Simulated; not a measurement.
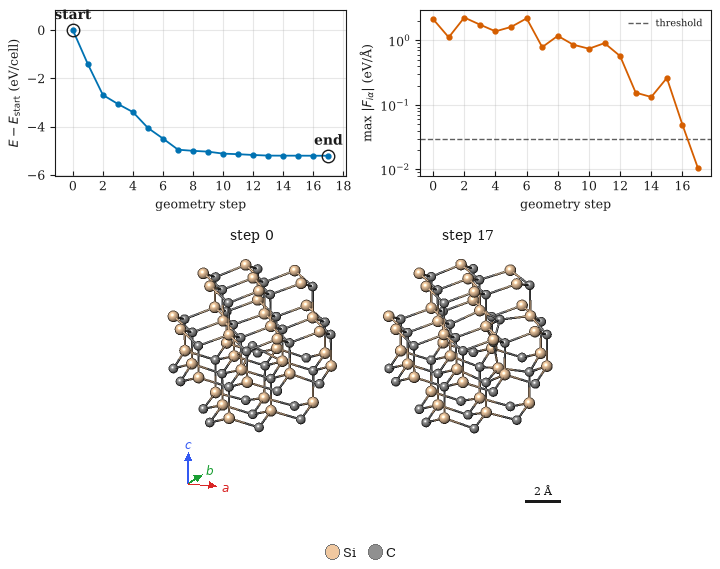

First and last geometry of a relaxation of a defect cell of composition Si48C49 (cell charge −1), with the history of the run. A ball-and-stick model of the atoms within 5.8 Å of the atom that moves most (axes of the cell of the calculation (origin shifted)), seen slightly off an axis.

Theory: DFT, PBEsol, PAW, plane waves. Set-up: plane-wave cutoff 420 eV; k-point mesh 1 × 1 × 1; mesh shifted by (0.25, 0.25, 0.25); collinear spin; atoms relaxed in a fixed cell; force threshold 0.03 eV/Å; at most 80 steps.

**Read the history and describe the run.**

It converged. The atom that moves furthest is a C atom (1.49 Å roughly along [3 1 1]). By element the largest moves are C 1.49 Å, Si 0.40 Å. The cell doesn't change. Some distances before and after: C–Si 1.993 → 3.236 Å, C–Si 2.337 → 3.472 Å, C–C 2.008 → 3.070 Å, C–Si 1.906 → 2.876 Å. New near contacts form: C–C (2.00 → 1.40 Å), C–Si (2.38 → 1.82 Å). Near contacts open: C–Si (1.91 → 2.88 Å), C–Si (1.99 → 3.24 Å), C–Si (2.05 → 2.85 Å). Among the angles between lasting bonds that change: C–Si–C 170.2° → 110.6°, C–Si–C 77.2° → 105.0°, C–Si–C 110.7° → 94.4°. After 17 geometry steps the energy has fallen by 5.207 eV per cell of the calculation. The largest force component goes from 2.1 to 0.01 eV/Å.

```tsv
step	E − E(0), meV/atom	largest force component, eV/Å
0	0.00	2.1372
1	-14.56	1.1181
2	-27.72	2.2664
3	-31.58	1.7606
4	-35.04	1.3841
5	-41.84	1.6197
6	-46.36	2.1990
7	-51.10	0.7876
8	-51.58	1.1781
9	-51.94	0.8570
10	-52.78	0.7450
11	-53.02	0.9083
12	-53.36	0.5728
13	-53.62	0.1550
14	-53.65	0.1327
15	-53.65	0.2615
16	-53.68	0.0493
17	-53.68	0.0104
```

Limits of the set-up: the cell is charged, on a uniform background, and energies carry no finite-size correction.

The PBEsol relaxation behind this (97 atoms in its input) took 31 s of wall time on one NVIDIA GB300 GPU, with 8 threads of Arm Neoverse V2. The command was `dft run in.yaml --threads 8 --pin off --max-ram 118750MiB --runs-dir r --events-out ev --progress --plain --backend cuda --devices 0,`. The host was shared with other jobs. The program was a development build.
